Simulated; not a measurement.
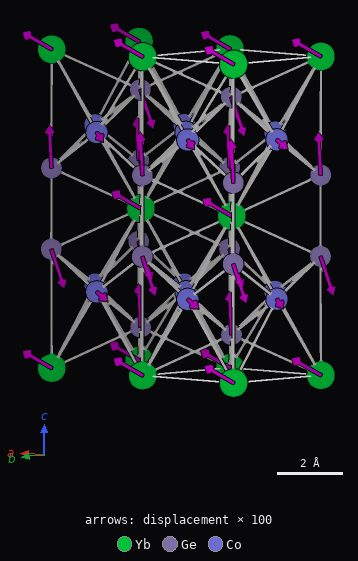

This is a relaxation of a crystal of YbCo2Ge2 (a generated structure, set up in I4/mmm). The starting structure is drawn; purple arrows show the displacements (the part carried along by the change of the cell is left out), 100 times their true length.

The picture is a ball-and-stick view of the conventional cell (2 times the calculation's cell), repeated 2 × 1 × 1 with one cell outlined, seen from a free direction. Lengths and directions refer to the drawn axes.

The start is a swapped structure.

All numbers below come from an electronic-structure code, DFT, PAW plane waves, PBE.

Input
```yaml
crystal:
  lattice:
    - [0.0, 3.91994378, 0.0]
    - [3.91994378, 0.0, 0.0]
    - [1.95997189, 1.95997189, -4.97455578]
  atoms:
    - { symbol: Yb, position: [0.0, 0.0, 0.0] }
    - { symbol: Ge, position: [0.3725, 0.3725, 0.255] }
    - { symbol: Ge, position: [0.6275, 0.6275, 0.745] }
    - { symbol: Co, position: [0.75, 0.25, 0.5] }
    - { symbol: Co, position: [0.25, 0.75, 0.5] }
  symmetry: { detect: false, time_reversal: true }
kpoints:
  mp_grid: { grid: [6, 6, 6], shift: [0, 0, 0] }
magnetization:
  spin_polarized: true
scf:
  occupations: { method: fermi_dirac }
  lower_state_search: "off"
hamiltonian:
  pseudopotentials: { kind: paw }
  xc: pbe
basis:
  ecutwfc: 420
  fft_grid_basis: typed
relax:
  max_steps: 80
  cell: { p_target: 0.0 }
  f_tol: 0.03
output:
  forces: true
  stress: true
  eigenvalues: true
  bader: true
  populations: true
  elf: true
  write_potential: true
  volumetric_format: npy
  dos:
    e_range: [-12, 8]
    de: 0.05
    projected: { site_lists: { Co: [Co], Ge: [Ge], Yb: [Yb] } }
  write_density: true
checkpoint:
  read: saved_state
```

Command:
```bash
dft run input.yaml --threads 2 --pin off --max-ram 4096MiB --backend cpu --events-out ev --progress --plain --runs-dir out
```

### What did the optimiser do to the structure, and how much energy did it gain?

The largest moves relative to the cell, 0.015 Å, are those of Yb1 and Ge3. Ge3 goes along [1 −1 1]. Largest moves by element: Ge 0.015 Å, Yb 0.015 Å, Co 0.006 Å. Cell: a = b 3.920 → 3.952 Å (+0.8 %), c 9.949 → 10.217 Å (+2.7 %). Volume +4.4 %. Some distances before and after: Ge2–Ge3 2.536 → 2.631 Å, Yb1–Ge3 3.700 → 3.793 Å, Yb1–Ge2 3.712 → 3.793 Å, Yb1–Co5 3.151 → 3.229 Å. The space group (tolerance 0.01 Å) goes from P1 (No. 1) to I4/mmm (No. 139). After 5 accepted moves (7 points after the start) the energy has fallen by 59.7 meV per cell of the calculation. The largest force component goes from 0.1 to 0.00067 eV/Å. The pressure goes from 5.27 to 0.00 GPa. At 2 points the geometry stayed and the basis and grid were re-selected for the new cell (energy shift of 2.0 meV per cell of the calculation at most each time). The program noted that the start was displaced slightly to test its symmetry.

Limits of the set-up: 4f states are treated without a Hubbard U.

The run behind this (5 atoms in its input) needed 3.1 min (wall time) on 2 threads of Intel Xeon 6975P-C (Granite Rapids), with a peak memory of 0.91 GiB. The host was shared, and the program was a development build.
